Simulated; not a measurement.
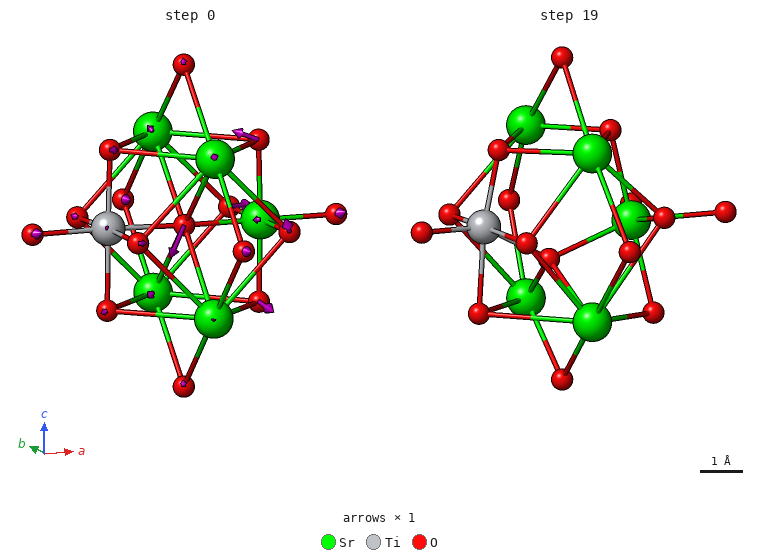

The structure of a defect cell of composition Sr9Ti7O24 (cell charge +2) before (left) and after (right) a relaxation, at one scale. The purple arrows give the displacements, at their true length.

A ball-and-stick model of the atoms within 4.2 Å of the atom that moves most (axes of the cell of the calculation (origin shifted)), seen slightly off an axis.

Theory: DFT, PBEsol, PAW, plane waves. Set-up: plane-wave cutoff 420 eV; k-point mesh 1 × 1 × 1; mesh shifted by (0.25, 0.25, 0.25); collinear spin; atoms relaxed in a fixed cell; force threshold 0.03 eV/Å; at most 80 steps.

What changed between the two?

Over 14 accepted moves (19 points after the start) the energy falls by 4.534 eV per cell of the calculation. The largest force component goes from 5.1 to 0.025 eV/Å. The line search rejected the trial steps at points 10, 14, 16 of the run, counted from 0. 2 steps only repeated the SCF at the same geometry. The atom that moves furthest is an O atom (0.88 Å roughly along [−1 0 −3]). By element the largest moves are O 0.88 Å, Sr 0.24 Å, Ti 0.13 Å. The cell doesn't change. Near-neighbour distances that change, for instance: O–Sr 2.715 → 3.576 Å, O–Sr 2.766 → 3.533 Å, O–Sr 2.742 → 3.450 Å, O–Sr 2.764 → 3.456 Å. Near contacts open, among them: O–Sr (2.71 → 3.58 Å). Among the angles between lasting bonds that change: Sr–O–Ti 178.2° → 131.7°, O–Ti–O 177.9° → 151.7°, Sr–O–Sr 90.3° → 116.2°. Cost: 2.3 min on 7 threads of Arm Neoverse-V2, peak memory 1.5 GiB.

Limits of the set-up: the periodic images lie only 7.8 Å apart, so the values are limited by the cell's size; the cell is charged, on a uniform background, and energies carry no finite-size correction.
